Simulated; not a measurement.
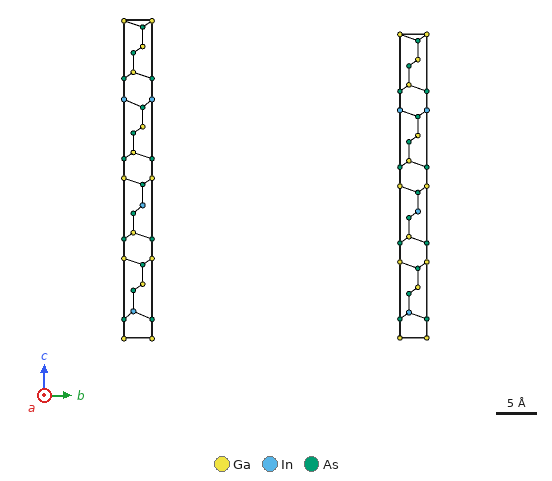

Two geometries of crystalline InGa$_{3}$As$_{4}$ (a generated structure, set up in R3m), drawn at one scale. One is the start of a relaxation, the other its converged end. The picture is a ball-and-stick view of the conventional cell (3 times the calculation's cell), seen along the a axis. Lengths and directions refer to the drawn axes.

Level of theory: DFT, PBE, plane waves, PAW. Settings: plane-wave cutoff 420 eV; k-point mesh 6 × 6 × 6; occupations fermi dirac; smearing width 0.02 eV; no spin polarisation; cell and atoms relaxed; force threshold 0.005 eV/Å.

Which of the two is the end point?

Answer. The left one is the relaxed one. Over 4 accepted moves (5 points after the start) the energy falls by 129 meV per atom. The largest force component goes from 1.8 to 0.0011 eV/Å. The pressure goes from 11.35 to 0.02 GPa. At 1 point the geometry stayed and the basis and grid were re-selected for the new cell (energy shift of 0.8 meV per atom at most each time). The atom that moves furthest relative to the cell is an As atom (0.16 Å along −c). By element the largest moves are As 0.16 Å, Ga 0.10 Å, In 0.02 Å. Cell: a = b 3.962 → 4.143 Å (+4.6 %), c 38.816 → 40.645 Å (+4.7 %). Volume +14.5 %. Among the contacts that change: As–In 2.426 → 2.669 Å, As–In 2.426 → 2.602 Å, As–Ga 2.426 → 2.522 Å, As–Ga 2.426 → 2.491 Å. Among the angles between lasting bonds that change: As–In–As 109.5° → 105.5°, In–As–In 109.5° → 105.5°, As–In–As 109.5° → 113.2°. The space group stays R3m (No. 160). The run took 92 s on 2 threads of AMD EPYC 7R13 Processor (Zen 3), with other jobs on the host, peak memory 0.86 GiB.
